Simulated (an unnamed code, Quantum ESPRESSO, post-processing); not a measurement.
# silicene, 1 layer in a field-effect set-up, part 4 of 7

Wanted: induced charge and band edges of silicene, 1 layer beside a charged plate.

Quantum ESPRESSO 7.5; plane-wave DFT, PBE, PseudoDojo norm-conserving pseudopotentials; geometry by the unnamed code with PAW datasets.

So far. Step 3 (Ground state: neutral sheet, no gate): The run needed 14 iterations to bring the estimated error under 1e-07 Ry. Step 6 (Bands along a path: neutral sheet, no gate): By band count these two levels touch or overlap: there is no gap, and they are no band edges.

**7. SCF with pw.x: charge -0.0519 e against a gate**

gate = .true. adds a charged plate at zgate that balances tot_charge; a barrier (block_1 to block_2, block_height) keeps the electrons off it, and dipfield leaves the far side free of field. Negative tot_charge adds electrons. The total energies that the log prints beside a gate are not used here.

Input file g1.in:

```
&control
  prefix = 'g1'
  outdir = './out'
  pseudo_dir = './pseudo'
  calculation = 'scf'
  tprnfor = .true.
  tefield = .true.
  dipfield = .true.
  gate = .true.
/
&system
  ibrav = 0
  nat = 2
  ntyp = 1
  ecutwfc = 28
  ecutrho = 112
  occupations = 'smearing'
  smearing = 'fd'
  degauss = 0.004
  edir = 3
  emaxpos = 0.246352
  eopreg = 0.01
  eamp = 0.0
  zgate = 0.258352
  block = .true.
  block_1 = 0.169265
  block_2 = 0.347439
  block_height = 2.0
  tot_charge = -0.0519
  nbnd = 10
/
&electrons
  conv_thr = 1e-07
  mixing_beta = 0.4
  electron_maxstep = 120
  mixing_mode = 'local-TF'
  startingpot = 'file'
/
ATOMIC_SPECIES
  Si  28.0850  Si.dojo-sr-pbe-0.4.1-standard.upf
CELL_PARAMETERS angstrom
  3.86999999997357 0.00000000000000 0.00000000000000
  -1.93499999998679 3.35151831262289 0.00000000000000
  0.00000000000000 0.00000000000000 22.45000000000000
ATOMIC_POSITIONS crystal
  Si  0.666666666667 0.333333333333 0.489977728300
  Si  0.333333333333 0.666666666667 0.510022271700
K_POINTS automatic
  12 12 1 0 0 0
```

Run with:

```
> cp -r out/g0.save out/g1.save
> OMP_NUM_THREADS=1 mpirun -n 2 pw.x -nk 2 -in g1.in > g1.out
```

What it wrote:

```text
[banner, memory and clock lines left out]
Program PWSCF v.7.5 starts
[citation notice left out]

[...]
Message from routine setup:
[...]
bravais-lattice index     =            0
     lattice parameter (alat)  =       7.3132  a.u.
     unit-cell volume          =    1965.0134 (a.u.)^3
     number of atoms/cell      =            2
     number of atomic types    =            1
     number of electrons       =         8.05
     number of Kohn-Sham states=           10
     kinetic-energy cutoff     =      28.0000  Ry
     charge density cutoff     =     112.0000  Ry
     scf convergence threshold =      1.0E-07
     mixing beta               =       0.4000
     number of iterations used =            8  local-TF  mixing
     Exchange-correlation= PBE
                           (   1   4   3   4   0   0   0)

[...]
PseudoPot. # 1 for Si read from file:
     ./pseudo/Si.dojo-sr-pbe-0.4.1-standard.upf
     Pseudo is Norm-conserving + core correction, Zval =  4.0
     Generated using ONCVPSP code by D. R. Hamann
     Using radial grid of 1510 points,  6 beta functions with:
                l(1) =   0
                l(2) =   0
                l(3) =   1
                l(4) =   1
                l(5) =   2
                l(6) =   2

     atomic species   valence    mass     pseudopotential
     Si                4.00    28.08500     Si( 1.00)

      6 Sym. Ops. (no inversion) found

                                    s                        frac. trans.

      isym =  1     identity

 cryst.   s( 1) = (     1          0          0      )
                  (     0          1          0      )
                  (     0          0          1      )

 cart.    s( 1) = (  1.0000000  0.0000000  0.0000000 )
                  (  0.0000000  1.0000000  0.0000000 )
                  (  0.0000000  0.0000000  1.0000000 )

      isym =  2     120 deg rotation - cryst. axis [0,0,1]

 cryst.   s( 2) = (     0          1          0      )
                  (    -1         -1          0      )
                  (     0          0          1      )

 cart.    s( 2) = ( -0.5000000 -0.8660254  0.0000000 )
                  (  0.8660254 -0.5000000  0.0000000 )
                  (  0.0000000  0.0000000  1.0000000 )

      isym =  3     120 deg rotation - cryst. axis [0,0,-1]

 cryst.   s( 3) = (    -1         -1          0      )
                  (     1          0          0      )
                  (     0          0          1      )

 cart.    s( 3) = ( -0.5000000  0.8660254  0.0000000 )
                  ( -0.8660254 -0.5000000  0.0000000 )
                  (  0.0000000  0.0000000  1.0000000 )

      isym =  4     inv. 180 deg rotation - cart. axis [1,0,0]

 cryst.   s( 4) = (    -1          0          0      )
                  (     1          1          0      )
                  (     0          0          1      )

 cart.    s( 4) = ( -1.0000000 -0.0000000  0.0000000 )
                  (  0.0000000  1.0000000  0.0000000 )
                  (  0.0000000  0.0000000  1.0000000 )

      isym =  5     inv. 180 deg rotation - cryst. axis [0,1,0]

 cryst.   s( 5) = (     1          1          0      )
                  (     0         -1          0      )
                  (     0          0          1      )

 cart.    s( 5) = (  0.5000000  0.8660254  0.0000000 )
                  (  0.8660254 -0.5000000  0.0000000 )
                  (  0.0000000  0.0000000  1.0000000 )

      isym =  6     inv. 180 deg rotation - cryst. axis [1,1,0]

 cryst.   s( 6) = (     0         -1          0      )
                  (    -1          0          0      )
                  (     0          0          1      )

 cart.    s( 6) = (  0.5000000 -0.8660254  0.0000000 )
                  ( -0.8660254 -0.5000000  0.0000000 )
                  (  0.0000000  0.0000000  1.0000000 )

[...]
number of k points=    19  Fermi-Dirac smearing, width (Ry)=  0.0040
[...]
Dense  grid:    39431 G-vectors     FFT dimensions: (  25,  25, 144)

     Adding charged plate to compensate the charge of the system - add_gatefield
     see PRB 89, 245406 (2014), works only for 2D systems perpendicular to z
                                i.e. 3rd lattice vector is (0,0,c)

        prefactor of the potential in [Ha a.u.]:    -0.007040
               position of the gate within cell:     0.25835
         ion-gate + gate-gate contribution to the total energy:    -0.870115
                         gate-gate contribution:     0.002584

        Adding potential to prevent charge spilling into region of the gate
        Potential is linearly increased and decreased within the first/last eopreg of block_size
        block_size =  0.17817 in units of unit cell length
        block_height =  2.00000 in Ry

     The initial density is read from file :
     ./out/g1.save/charge-density

     starting charge       8.0000, renormalised to       8.0519

     Adding external electric field

     Computed dipole along edir(3) :
        Elec. dipole         -0.5491 Ry au,         -1.3956 Debye
        Ion. dipole          -0.5525 Ry au,         -1.4043 Debye
        Dipole               -0.5322 Ry au,         -1.3526 Debye
        Dipole field         -0.0034 Ry au,

        Potential amp.        0.2859 Ry
        Total length         42.0001 bohr

     Starting wfcs are    8 randomized atomic wfcs +    2 random wfcs

     Self-consistent Calculation

     iteration #  1     ecut=    28.00 Ry     beta= 0.40
     Davidson diagonalization with overlap

[...]
c_bands:  1 eigenvalues not converged
     c_bands:  1 eigenvalues not converged
[...]
negative rho (up, down):  4.198E-03 0.000E+00

[...]
Dipole               -0.3712 Ry au,         -0.9435 Debye
[...]
total energy              =     -17.63501528 Ry
     estimated scf accuracy    <       0.00010837 Ry

     iteration #  5     ecut=    28.00 Ry     beta= 0.40
[...]
[...]
------------------
[...]
negative rho (up, down):  3.187E-03 0.000E+00

[...]
Dipole               -0.3530 Ry au,         -0.8973 Debye
[...]
total energy              =     -17.63499744 Ry
     estimated scf accuracy    <       0.00005112 Ry

     iteration #  6     ecut=    28.00 Ry     beta= 0.40
[...]
[...]
------------------
[...]
negative rho (up, down):  1.715E-03 0.000E+00

[...]
Dipole               -0.3761 Ry au,         -0.9559 Debye
[...]
total energy              =     -17.63495112 Ry
     estimated scf accuracy    <       0.00002845 Ry

[...]
iteration #  9     ecut=    28.00 Ry     beta= 0.40
[...]
[...]
------------------
     c_bands:  1 eigenvalues not converged
     c_bands:  1 eigenvalues not converged
[...]
negative rho (up, down):  5.425E-04 0.000E+00

[...]
Dipole               -0.3872 Ry au,         -0.9843 Debye
[...]
total energy              =     -17.63494489 Ry
     estimated scf accuracy    <       0.00000105 Ry

     iteration # 10     ecut=    28.00 Ry     beta= 0.40
[...]
[...]
------------------
     c_bands:  1 eigenvalues not converged
[...]
negative rho (up, down):  1.802E-04 0.000E+00

[...]
Dipole               -0.3884 Ry au,         -0.9873 Debye
[...]
total energy              =     -17.63494145 Ry
     estimated scf accuracy    <       0.00000179 Ry

     iteration # 11     ecut=    28.00 Ry     beta= 0.40
[...]
[...]
------------------
[...]
negative rho (up, down):  1.194E-04 0.000E+00

[...]
Dipole               -0.3887 Ry au,         -0.9879 Debye
[...]
total energy              =     -17.63494145 Ry
     estimated scf accuracy    <       0.00000015 Ry

     iteration # 12     ecut=    28.00 Ry     beta= 0.40
[...]
[...]
------------------
[...]
Dipole               -0.3893 Ry au,         -0.9895 Debye
[...]
End of self-consistent calculation

          k = 0.0000 0.0000 0.0000 (  4955 PWs)   bands (ev):

   -13.8816  -6.0183  -4.0536  -4.0536  -0.9670  -0.2047   0.1701   0.1701
     1.6596   2.1063

     occupation numbers
     1.0000   1.0000   1.0000   1.0000   0.0000   0.0000   0.0000   0.0000
     0.0000   0.0000

          k = 0.0000 0.0962 0.0000 (  4897 PWs)   bands (ev):

   -13.8007  -5.9620  -4.6650  -4.1978  -0.5565  -0.1558   0.2470   0.4706
     1.7422   2.1826

     occupation numbers
     1.0000   1.0000   1.0000   1.0000   0.0000   0.0000   0.0000   0.0000
     0.0000   0.0000

[...]
the Fermi energy is    -2.4413 ev

!    total energy              =     -17.63494105 Ry
     estimated scf accuracy    <       0.00000005 Ry
     smearing contrib. (-TS)   =      -0.00032958 Ry
     internal energy E=F+TS    =     -17.63461147 Ry

     The total energy is F=E-TS. E is the sum of the following terms:
     one-electron contribution =     -94.78511687 Ry
     hartree contribution      =      48.46106058 Ry
     xc contribution           =      -6.04697184 Ry
     ewald contribution        =      35.60556240 Ry
     electric field correction =       0.00096913 Ry
     gate field correction     =      -0.87011488 Ry

     convergence has been achieved in  12 iterations

     Forces acting on atoms (cartesian axes, Ry/au):

     atom    1 type  1   force =     0.00000000    0.00000000   -0.00028514
     atom    2 type  1   force =     0.00000000   -0.00000000    0.00028514
     The non-local contrib.  to forces
     atom    1 type  1   force =     0.00000000   -0.00000000    0.02959721
     atom    2 type  1   force =     0.00000000    0.00000000   -0.02521093
     The ionic contribution  to forces
     atom    1 type  1   force =    -0.00000000    0.00000000   -1.37023164
     atom    2 type  1   force =     0.00000000   -0.00000000    1.37023164
     The local contribution  to forces
     atom    1 type  1   force =    -0.00000000    0.00000000    1.29087539
     atom    2 type  1   force =     0.00000000   -0.00000000   -1.39162866
     The core correction contribution to forces
     atom    1 type  1   force =     0.00000000   -0.00000000   -0.00003422
     atom    2 type  1   force =    -0.00000000    0.00000000   -0.00029001
     The Hubbard contrib.    to forces
     atom    1 type  1   force =     0.00000000    0.00000000    0.00000000
     atom    2 type  1   force =     0.00000000    0.00000000    0.00000000
     The SCF correction term to forces
     atom    1 type  1   force =    -0.00000000    0.00000000   -0.00016583
     atom    2 type  1   force =     0.00000000    0.00000000   -0.00023291

     Gate contribution to forces:
     atom    1 type  1   force =     0.00000000   -0.00000000    0.03023137
     atom    2 type  1   force =     0.00000000   -0.00000000    0.02797342

     Total force =     0.000403     Total SCF correction =     0.000286
     SCF correction compared to forces is large: reduce conv_thr to get better values

[...]
```

This step gave:

```
Fermi energy : -2.441 eV
```

The run needed 12 iterations to bring the estimated error under 1e-07 Ry.

**8. Density by pp.x**

Input file g1.rho.in:

```
&inputpp
  prefix = 'g1'
  outdir = './out'
  filplot = 'g1.rho.dat'
  plot_num = 0
/
```

Run with:

```
> OMP_NUM_THREADS=1 mpirun -n 2 pp.x -in g1.rho.in > g1.rho.out
```

This step gave:

* electrons by integration: 8.052 e

The density integrates to 8.052 electrons, as the 8.05 of the input ask.

**9. Electrostatic potential**

The potential should show the barrier, the kink at the plate, the step of the dipole correction and a flat far side.

Input file g1.pot.in:

```
&inputpp
  prefix = 'g1'
  outdir = './out'
  filplot = 'g1.pot.dat'
  plot_num = 11
/
```

Run with:

```
> OMP_NUM_THREADS=1 mpirun -n 2 pp.x -in g1.pot.in > g1.pot.out
```

What it wrote:

```text
[banner, memory and clock lines left out]
Program POST-PROC v.7.5 starts
[citation notice left out]

[...]
./out/g1.save/

[...]
Calling punch_plot, plot_num =  11

     Adding external electric field

     Computed dipole along edir(3) :
        Dipole               -0.3893 Ry au,         -0.9895 Debye
        Dipole field         -0.0025 Ry au,

        Potential amp.        0.2091 Ry
        Total length         42.0001 bohr

     Writing data to file  g1.pot.dat
     Message from routine chdens:
     namelist plot not found or invalid, exiting
```

Electrostatic potential energy of an electron, with the sawtooth; zero at the Fermi level. Potential energy, planar mean against z:

```tsv
z (Å)	potential energy, planar mean (eV)
0	4.25
1	4.25
2	4.25
3	4.25
4	26.2
5	31.5
6	28.7
7	29.5
8	2.96
9	3.50
10	1.42
11	-12.6
12	-3.72
13	3.60
14	4.20
15	4.24
16	4.25
17	4.25
18	4.25
19	4.25
20	4.25
21	4.25
22	4.25
```

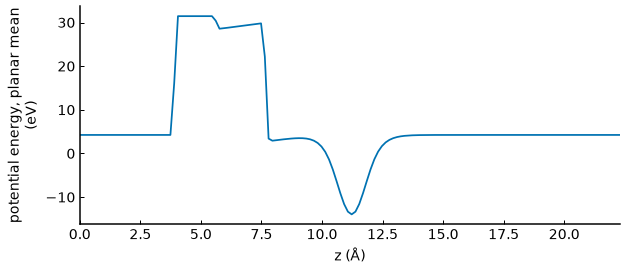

Potential energy, planar mean against z.

**10. Induced charge**

Table of planar mean by z:

```tsv
z (Å)	planar mean (e/Å³)
4	-5.8e-9
6	-1.8e-6
8	-7.2e-6
10	0.00308
12	4.6e-4
14	-2.7e-5
16	-3.0e-7
```

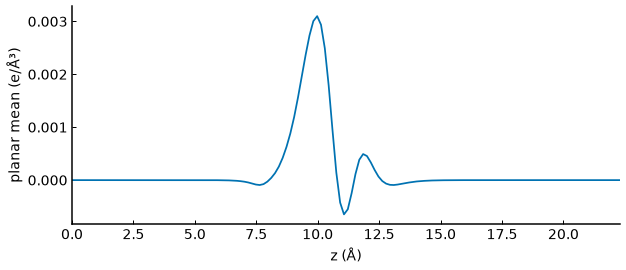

Planar mean, plotted against z.

Table of running integral, electrons below z by z:

```tsv
z (Å)	running integral, electrons below z (e/Å²)
4	0
6	-7.8e-7
8	-7.2e-5
10	0.00284
12	0.00401
14	0.00401
16	0.00400
18	0.00400
20	0.00400
22	0.00400
```

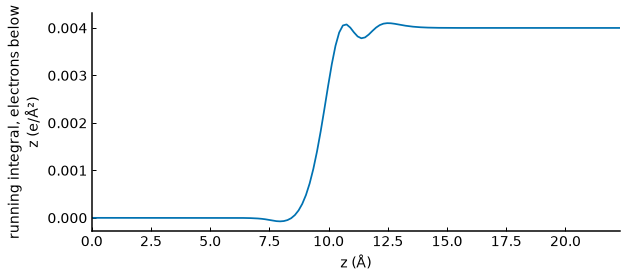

Running integral, electrons below z against z.

**11. Self-consistent run: charge 0.0519 e against a gate**

g2.in is the input of step 7 with these lines changed:

```diff
@@ -1,3 +1,3 @@
 &control
-  prefix = 'g1'
+  prefix = 'g2'
   outdir = './out'
@@ -28,3 +28,3 @@
   block_height = 2.0
-  tot_charge = -0.0519
+  tot_charge = 0.0519
   nbnd = 10
```

Run with:

```
> cp -r out/g1.save out/g2.save
> OMP_NUM_THREADS=1 mpirun -n 2 pw.x -nk 2 -in g2.in > g2.out
```

What it wrote:

```text
[banner, memory and clock lines left out]
Program PWSCF v.7.5 starts
[...]
Message from routine setup:
[...]
number of electrons       =         7.95
     number of Kohn-Sham states=           10
     kinetic-energy cutoff     =      28.0000  Ry
     charge density cutoff     =     112.0000  Ry
[...]
number of k points=    19  Fermi-Dirac smearing, width (Ry)=  0.0040
[...]
Dense  grid:    39431 G-vectors     FFT dimensions: (  25,  25, 144)
[...]
The initial density is read from file :
[...]
Starting wfcs are    8 randomized atomic wfcs +    2 random wfcs
[...]
negative rho (up, down):  6.463E-04 0.000E+00
[...]
estimated scf accuracy    <       0.08500259 Ry
[...]
negative rho (up, down):  3.619E-03 0.000E+00
[...]
estimated scf accuracy    <       0.03935249 Ry
[...]
negative rho (up, down):  4.123E-03 0.000E+00
[...]
estimated scf accuracy    <       0.00346168 Ry
[...]
negative rho (up, down):  3.332E-03 0.000E+00
[...]
estimated scf accuracy    <       0.00062059 Ry
[...]
negative rho (up, down):  1.394E-03 0.000E+00
[...]
estimated scf accuracy    <       0.00037598 Ry
[...]
negative rho (up, down):  4.443E-04 0.000E+00
[...]
estimated scf accuracy    <       0.00016077 Ry
[...]
negative rho (up, down):  4.813E-04 0.000E+00
[...]
estimated scf accuracy    <       0.00012524 Ry
[...]
negative rho (up, down):  6.283E-04 0.000E+00
[...]
estimated scf accuracy    <       0.00007518 Ry
[...]
negative rho (up, down):  7.599E-04 0.000E+00
[...]
estimated scf accuracy    <       0.00001496 Ry
[...]
negative rho (up, down):  3.736E-04 0.000E+00
[...]
estimated scf accuracy    <       0.00001189 Ry
[...]
negative rho (up, down):  2.205E-04 0.000E+00
[...]
estimated scf accuracy    <       0.00000098 Ry
[...]
negative rho (up, down):  6.589E-05 0.000E+00
[...]
Total length         42.0001 bohr
[...]
estimated scf accuracy    <       0.00000029 Ry
[...]
Computed dipole along edir(3) :
[...]
Dipole                0.3684 Ry au,          0.9363 Debye
        Dipole field          0.0024 Ry au,
        Potential amp.       -0.1979 Ry
        Total length         42.0001 bohr
[...]
the Fermi energy is    -3.7449 ev
!    total energy              =     -16.00740746 Ry
     estimated scf accuracy    <       0.00000004 Ry
     smearing contrib. (-TS)   =      -0.00028593 Ry
     internal energy E=F+TS    =     -16.00712153 Ry
[...]
one-electron contribution =     -93.96755672 Ry
     hartree contribution      =      47.47013163 Ry
     xc contribution           =      -5.99657597 Ry
     ewald contribution        =      35.60556240 Ry
     electric field correction =       0.00086778 Ry
     gate field correction     =       0.88044935 Ry
     convergence has been achieved in  13 iterations
[...]
Total force =     0.000134     Total SCF correction =     0.000105
[...]
```

This step gave:

- Fermi energy: -3.745 eV

**12. Density by pp.x**

Input file g2.rho.in:

```
&inputpp
  prefix = 'g2'
  outdir = './out'
  filplot = 'g2.rho.dat'
  plot_num = 0
/
```

Run with:

```
> OMP_NUM_THREADS=1 mpirun -n 2 pp.x -in g2.rho.in > g2.rho.out
```

This step gave:

- electrons by integration: 7.948 e

**13. Potential by pp.x**

The vacuum level is read from the electrostatic potential (plot_num = 11), averaged over planes.

Input file g2.pot.in:

```
&inputpp
  prefix = 'g2'
  outdir = './out'
  filplot = 'g2.pot.dat'
  plot_num = 11
/
```

Run with:

```
> OMP_NUM_THREADS=1 mpirun -n 2 pp.x -in g2.pot.in > g2.pot.out
```

(Continued in part 5 of 7.)

[Logs are printed without paths, hosts, clocks, repeated set-up lines and the standing remarks that a program may print on its own settings, such as how far it seeks lower states.]

[Hosts, paths, dates, database ids (printed as entryN), source tags and the programs' standing remarks are cut or masked in the printed files.]

[Maps of the electrostatic potential energy from the unnamed code leave out the sawtooth potential of an applied field or a dipole correction, so their vacuum need not be flat; planar profiles and work functions include it.]
